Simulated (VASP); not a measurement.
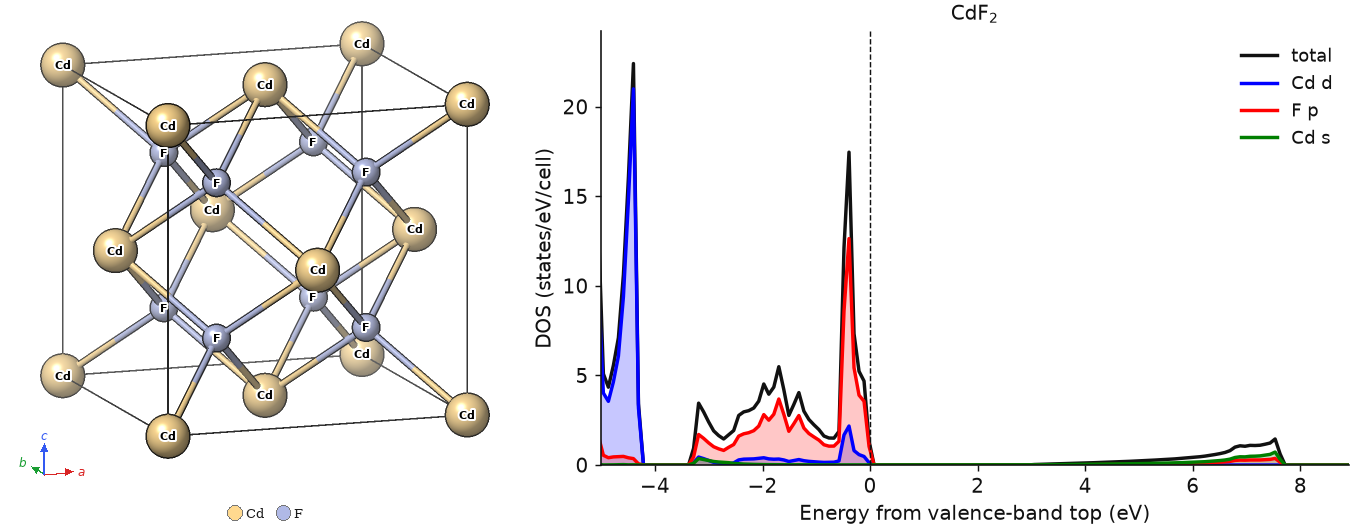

Density of states of fluorite-type CdF2, space group Fm-3m (No. 225), 3 atoms in the primitive cell (cubic a = 5.481 Å), beside the structure. Method: PBE, VASP PAW PBE potentials, release 64 (Cd, F), no spin polarisation, no spin-orbit coupling, 11×11×11 k mesh in the self-consistent step, 520 eV cutoff, Fermi-Dirac smearing of 0.05 eV (VASP 6.6.1). Energies are counted from the top of the valence band. The partial curves are projected inside the PAW spheres; the rest of the total lies in parts that aren't drawn and between the spheres.

There is a gap; over the k points computed it is 2.89 eV. By projected weight, the top eV of the valence band is F p (86 %) and Cd d (14 %). The tallest peak in the window is at −4.4 eV; by projected weight it is Cd d almost alone (inside the spheres).

The density of states was taken on a 17×17×17 mesh with the tetrahedron method. LDA, GGA and most meta-GGA functionals understate gaps. The cell was relaxed by an earlier calculation.

Run time: the VASP run behind this (3 atoms in its input) took 2.3 min of wall time on one MPI rank of Intel Xeon Platinum 8488C (Sapphire Rapids). Launch command: `mpirun -np 1 vasp_std > vasp.out`. The host was shared with other jobs.
